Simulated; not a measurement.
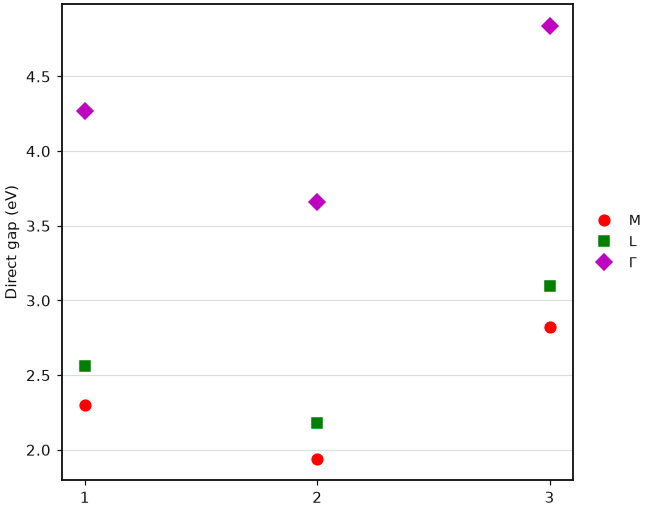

Direct gap at each named k point, by several methods on one cell of CdI2-type SiS₂, space group P-3m1, 3 atoms in the cell, relaxed with r2SCAN+rVV10, then under +1 % hydrostatic strain; a = 3.314 Å, c = 5.951 Å (hexagonal axes). All runs are without spin-orbit coupling and carry no moments. The names follow the standardised cell of this lattice; in reduced coordinates of the cell that was run, M is (0.5, 0, 0) and L is (0.5, 0, 0.5). The smallest gap is indirect or lies off these points.

Question: Which column is which method? They are HSE06, PBE and r2SCAN.

Answer: 1 is r2SCAN; 2 is PBE; 3 is HSE06.

```
method  program  M (eV)  L (eV)  Γ (eV)
   PBE  unnamed    1.94    2.18    3.66
r2SCAN  unnamed    2.30    2.56    4.27
 HSE06  unnamed    2.82    3.10    4.84
```

Question: Does HSE06 open these direct gaps by one amount over PBE?

Answer: The shifts are +0.88 eV at M, +0.92 eV at L and +1.18 eV at Γ, and at points that aren't plotted +1.15 eV (A), +1.10 eV (K) and +1.18 eV (H): over the named points that both runs hold, a spread of 0.29 eV on a mean of 1.07 eV, so one shift describes them only roughly.

Settings. PBE: built-in PAW set, 12×12×4 k mesh, 420 eV cutoff, Fermi-Dirac smearing of 0.02 eV. r2SCAN: built-in PAW set, 12×12×4 k mesh, 500 eV cutoff, fixed occupations. HSE06: built-in PAW set, 6×6×4 k mesh, 420 eV cutoff, fixed occupations.

The cell was built by a generator and needn't be a form met in nature. LDA, GGA and most meta-GGA functionals understate gaps. r2SCAN and HSE06: the PAW data sets were made with another functional. HSE06: the k mesh is thin for exact exchange. Over all k points computed the smallest gap is 1.40 eV in PBE, 1.76 eV in r2SCAN and 2.26 eV in HSE06. The names follow the standardised cell of this lattice; in reduced coordinates of the cell that was run, A is (0, 0, 0.5), K is (0.333, 0.333, 0) and H is (0.333, 0.333, 0.5).

Wall-clock times with 3 atoms in the input: PBE single point, 1 s; r2SCAN single point, 2.5 s; HSE06 single point, 26 s. They ran on 4 threads of Arm Neoverse V2. Launch command: `dft run input.yaml --threads 4 --pin off --max-ram 4608MiB --backend cpu --events-out ev --progress --plain --runs-dir out`. This isn't a like-for-like benchmark. The hosts were shared, and the program was a development build.
